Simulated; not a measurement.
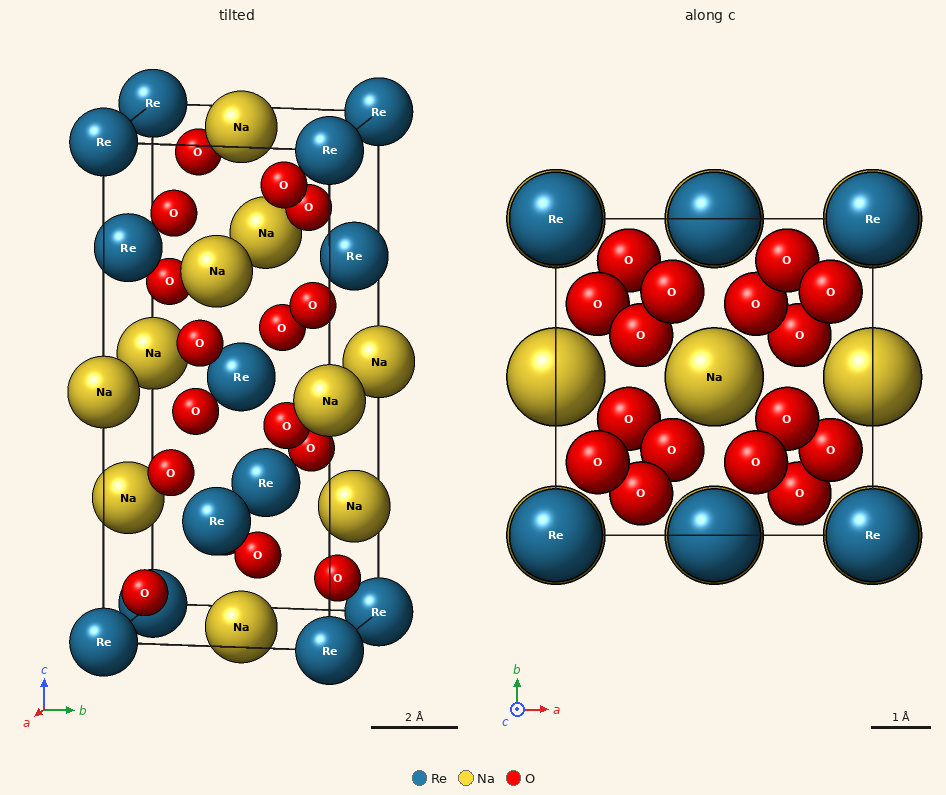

Spheres-only drawing of the structure, looking slightly off an axis and along the c axis. Lines trace the edges of the conventional unit cell. Cell: a = 5.39 Å, b = 5.39 Å, c = 11.84 Å, α = 90.00°, β = 90.00°, γ = 90.00°.

The structure is a generated cell, made by putting these elements into a known structure type (the compound may or may not exist in this form); no relaxation was done. A calculation with the program used it as input.

Describe the crystal.

Answer. This is NaReO$_{4}$. Symmetry: I4_1/a (No. 88), body-centred tetragonal lattice. The cell has 24 atoms, namely 4 Na, 4 Re, 16 O. Each Re atom is coordinated by four O in a tetrahedral arrangement at about 1.7 Å. Na is surrounded by eight O at about 2.6 Å. O is surrounded by two Na and one Re (about 2.6 Å to Na, 1.7 Å to Re).

Method used: DFT, PAW plane waves, r2SCAN. It ran with a plane-wave cutoff of 500 eV, k-points about 0.26 Å⁻¹ apart, Fermi-Dirac smearing of 0.1 eV, no spin polarisation.

Is the electronic structure metallic or gapped?

Answer. An insulator at this level, with a gap of 4.09 eV on the k-mesh.

Predict the Bader charges.

Answer. Na +0.92 e; Re +2.95 e; O -0.97 e.

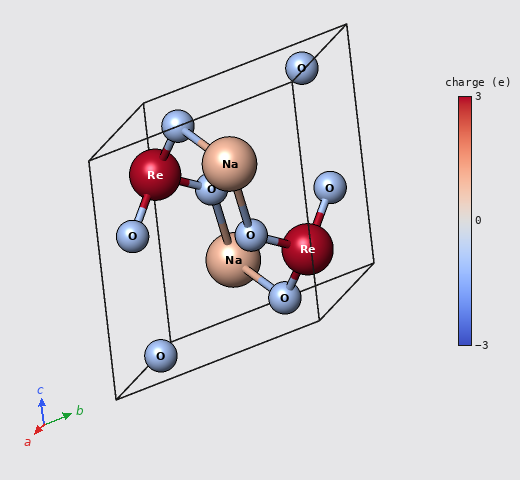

The atoms coloured by those charges. The run's cell of 12 atoms is drawn, so axes and origin can differ from the first picture.

Is the structure relaxed at this level of theory?

Answer. No. The largest force is 0.31 eV/Å, on O. The pressure is -2.5 GPa, so the cell would contract.

Time and hardware: the run behind this (12 atoms in its input) took 1.7 min on one thread (processor not recorded). The program was a development build.
